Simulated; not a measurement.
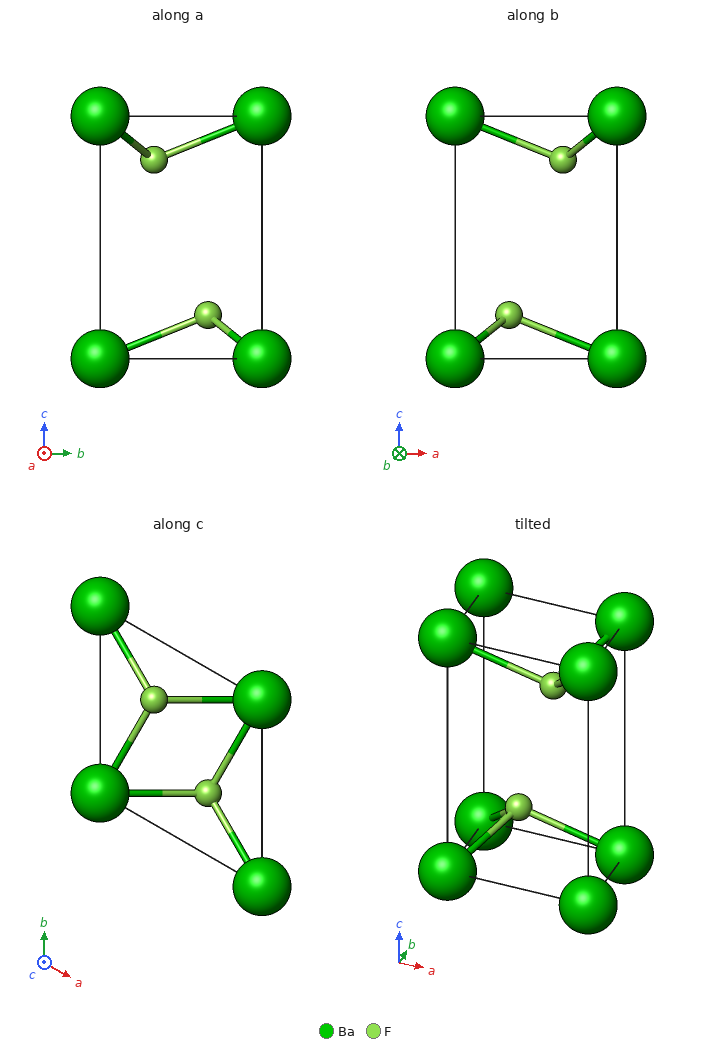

The image is a ball-and-stick drawing of a crystal, viewed along the a axis, along the b axis, along the c axis and slightly off an axis. The edges of the conventional unit cell are marked.

Lattice parameters: a = 4.2035 Å, b = 4.2035 Å, c = 5.4536 Å, α = 90.000°, β = 90.000°, γ = 120.000°.

**Transcribe the picture into a CIF in P1 with every atom of the cell, with free fractional coordinates to two decimals.**

```cif
data_structure
_symmetry_space_group_name_H-M 'P 1'
_symmetry_Int_Tables_number 1
_cell_length_a 4.2035
_cell_length_b 4.2035
_cell_length_c 5.4536
_cell_angle_alpha 90.000
_cell_angle_beta 90.000
_cell_angle_gamma 120.000
_cell_volume 83.45
loop_
_atom_site_label
_atom_site_type_symbol
_atom_site_fract_x
_atom_site_fract_y
_atom_site_fract_z
_atom_site_occupancy
Ba1 Ba 0.00 0.00 0.00 1
F1 F 0.3333 0.6667 0.18 1
F2 F 0.6667 0.3333 0.82 1
```

Origin of the cell: a structure type filled with these elements by a generator (whether the compound takes this form wasn't checked). Earlier steps of the study may have refined or changed the cell and positions. It was run through an electronic-structure code as a DFT input.

The PBE single point behind this (3 atoms in its input) took 10 s on 2 threads of AMD EPYC 9R45 (Zen 5), with a peak memory of 0.57 GiB. Launch command: `dft run input.yaml --threads 2 --pin off --max-ram 2662MiB --backend cpu --events-out ev --progress --plain --runs-dir out`. The host was shared, and the program was a development build.
